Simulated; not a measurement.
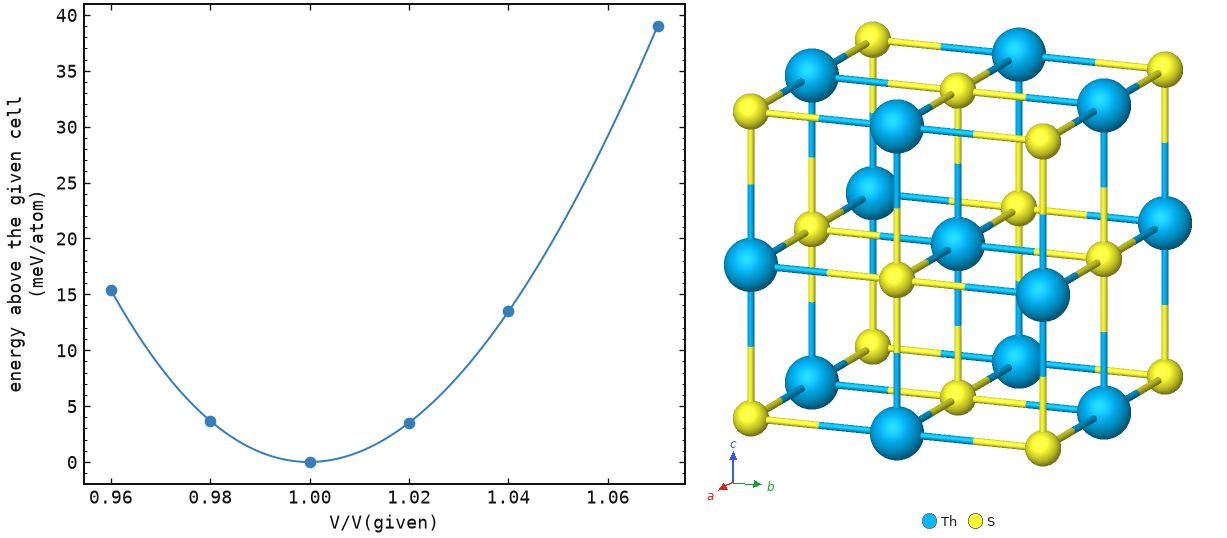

The plot gives the computed energy above the given cell against V/V(given) for ThS, space group Fm-3m (No. 225) (cell built by us, not taken from a database). The conventional cell is drawn beside the plot.

Structure:
```
Th S
1.0
     0.00000    2.86079    2.86079
     2.86079    0.00000    2.86079
     2.86079    2.86079    0.00000
Th S
1 1
Direct
  0.50000 0.50000 0.50000
  0.00000 0.00000 0.00000
```

Calculation: plane-wave density functional theory, PAW datasets, Gaussian smearing 0.05 eV: equation of state, the given cell scaled in volume with shape and atoms relaxed at each volume (as far as symmetry leaves them free); third-order Birch-Murnaghan fit. Level: r2SCAN, no spin polarisation.

- PAW set: soft_2
- wave cutoff: 500 eV
- k mesh: 10×10×10

V(given) is 23.41 Å³/atom.

This calculation gives: equilibrium volume 23.41 Å³/atom and bulk modulus 123 GPa.

Now the level changes from r2SCAN to PBEsol, each curve being scaled from that level's own relaxed cell. The second calculation uses wave cutoff 420.0 eV. How do these quantities change?

The equilibrium volume falls from 23.41 to 22.58 Å³/atom (−3.5 %) and the bulk modulus rises from 123 to 131 GPa (+6.5 %).

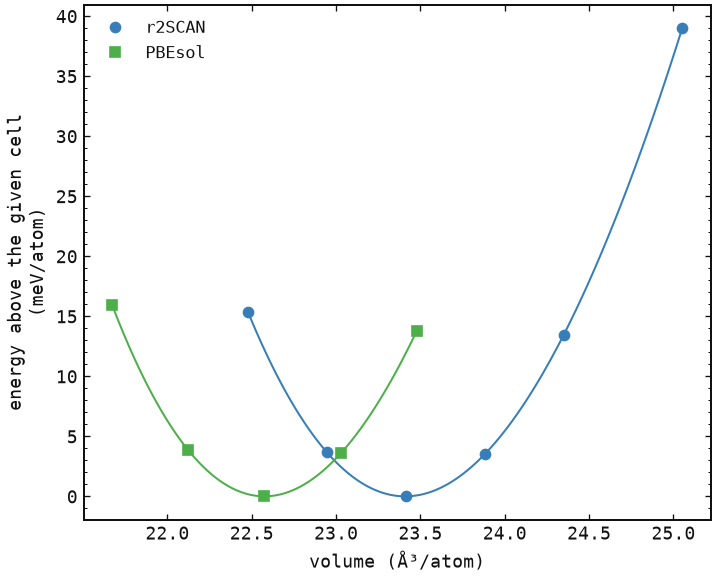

The two results together.

V0 and the bulk modulus come from third-order Birch–Murnaghan fits.

Wall times with 2 atoms in the input, where recorded: r2SCAN single point (6 runs), 2.3 to 11 s each on 2 threads; PBEsol fixed-volume relaxation (4 runs), 7.9 to 10 s each on 4 threads; PBEsol single point, 14 s on 4 threads. The processor wasn't recorded. Each time covers all that its run computed. The program was a development build.
